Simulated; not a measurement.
System: diamond-type Si, space group Fd-3m (No. 227), 2 atoms in the primitive cell, relaxed with r2SCAN.

```
Si
1.0
     0.00000    2.72212    2.72212
     2.72212    0.00000    2.72212
     2.72212    2.72212    0.00000
Si
2
Direct
  0.00000 0.00000 0.00000
  0.25000 0.25000 0.25000
```

Level of theory: PBE, built-in PAW set, no spin polarisation, no spin-orbit coupling, 8×8×8 k mesh, 420 eV cutoff, Fermi-Dirac smearing of 0.02 eV.

What will the band structure and density of states look like? The path is Γ–X–U|K–Γ–L–W–X.

The bands leave a gap. The gap along this path is 0.59 eV and indirect, from the valence-band top at Γ to the conduction-band bottom between Γ and X; the smallest direct gap is 2.56 eV, at Γ. Three bands meet at the valence-band top at Γ: it is triply degenerate (spin aside). The direct gaps are 3.55 eV at X and 2.70 eV at L.

LDA, GGA and most meta-GGA functionals understate gaps.

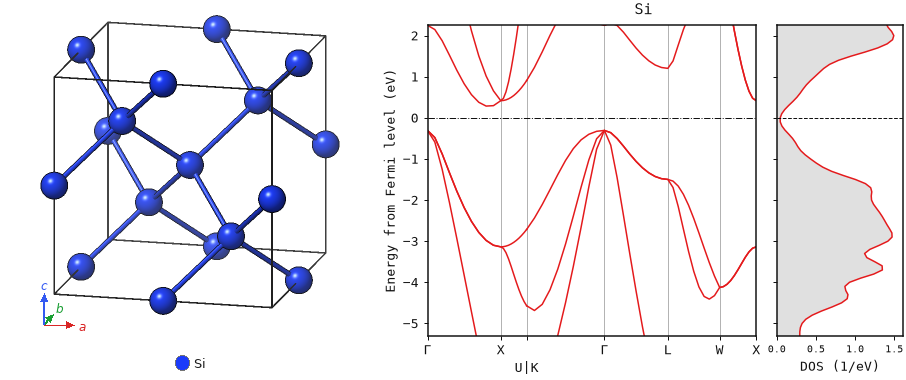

Band structure and density of states, beside the structure. Energies are counted from the Fermi level. The DOS curve is built from the levels of the k mesh with Gaussians 0.55 eV wide, which also blur the band edges; ripples of that width can come from the mesh.

Run time: the PBE band structure behind this (2 atoms in its input) took 0.88 s of wall time on 2 threads of Arm Neoverse V1, with a peak memory of 0.27 GiB. The command was `dft run input.yaml --threads 2 --pin off --max-ram 2211MiB --backend cpu --events-out ev --progress --plain --runs-dir out`. The host was shared, so the time is rough. The program was a development build.
